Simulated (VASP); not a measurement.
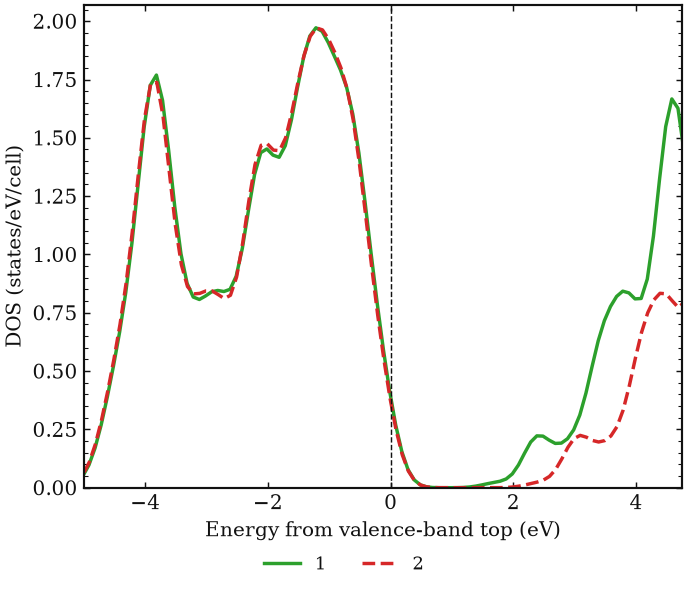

Total densities of states of rocksalt MgSe, space group Fm-3m, 2 atoms in the primitive cell (cubic a = 5.504 Å), by two methods on the same cell. The DOS curves are built from the levels of the k mesh with Gaussians 0.55 eV wide, which also blur the band edges; ripples of that width can come from the mesh. Each is counted from its own valence-band top.

Which curve is which? The methods: PBE, r2SCAN.

Answer. 1 is PBE; 2 is r2SCAN. PBE gives a gap of 1.75 eV and r2SCAN gives a gap of 2.41 eV.

Settings. PBE: VASP PAW PBE potentials, release 64 (Mg, Se), no spin polarisation, no spin-orbit coupling, 8×8×8 k mesh, 520 eV cutoff, Gaussian smearing of 0.02 eV (VASP 6.6.1). r2SCAN: VASP PAW PBE potentials, release 64 (Mg, Se), no spin polarisation, no spin-orbit coupling, 8×8×8 k mesh, 520 eV cutoff, Gaussian smearing of 0.02 eV (VASP).

Gaps are the smallest over all k points computed. Spin-orbit coupling is left out, which matters for Se. LDA, GGA and most meta-GGA functionals understate gaps. r2SCAN: the PAW data sets were made with another functional.

Wall times with 2 atoms in the input: PBE band structure, 9.6 s; r2SCAN band structure, 35 s. They ran on 4 MPI ranks of AMD EPYC 9R45 (Zen 5). Launch command: `mpirun -np 4 vasp_std > vasp.out`. Each time covers all that its run computed. The hosts were shared, so the times are rough.
